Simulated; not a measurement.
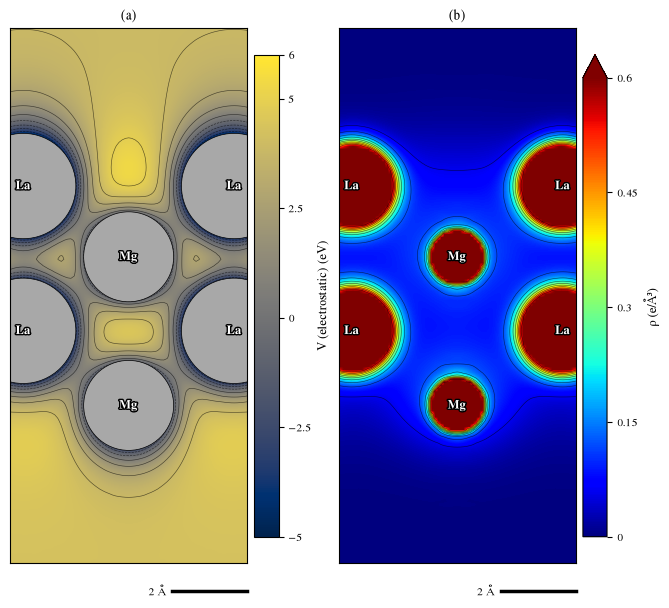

LaMg (slab). (a) electrostatic potential (local pseudopotential plus Hartree) felt by an electron; (b) valence charge density (pseudo) on the (11̄0) plane of the calculation cell, a cut from vacuum to vacuum. Grey discs cover the atomic cores in the potential map.

Built by placing these elements on a known structure type.

The calculation used an electronic-structure code, DFT PBE, scalar-relativistic, plane waves, PAW.

```yaml
crystal:
  lattice:
    - [3.96500, 0.00000, 0.00000]
    - [0.00000, 3.96500, 0.00000]
    - [0.00000, 0.00000, 22.94750]
  atoms:
    - { symbol: Mg, position: [0.50000, 0.50000, 0.37041] }
    - { symbol: La, position: [0.00000, 0.00000, 0.45680] }
    - { symbol: Mg, position: [0.50000, 0.50000, 0.54255] }
    - { symbol: La, position: [0.00000, 0.00000, 0.62450] }
```

**What does the map show?**

Atoms in the plane: Mg and La.
La–Mg (3.38 Å): the density is about 0.11 e/Å³ at the midpoint.
La–La (3.85 Å): ρ at the midpoint is about 0.09 e/Å³.
La–Mg (3.43 Å): ρ at the midpoint is about 0.1 e/Å³.
The density dies away to nearly zero in the vacuum.

Time and hardware: the PBE relaxation behind this (4 atoms in its input) took 18 s (wall time) on 4 threads of Arm Neoverse N1, with a peak memory of 0.65 GiB. Command: `dft run input.yaml --threads 4 --pin off --max-ram 10240MiB --backend cpu --events-out ev --progress --plain --runs-dir out`. The host was shared, and the program was a development build.
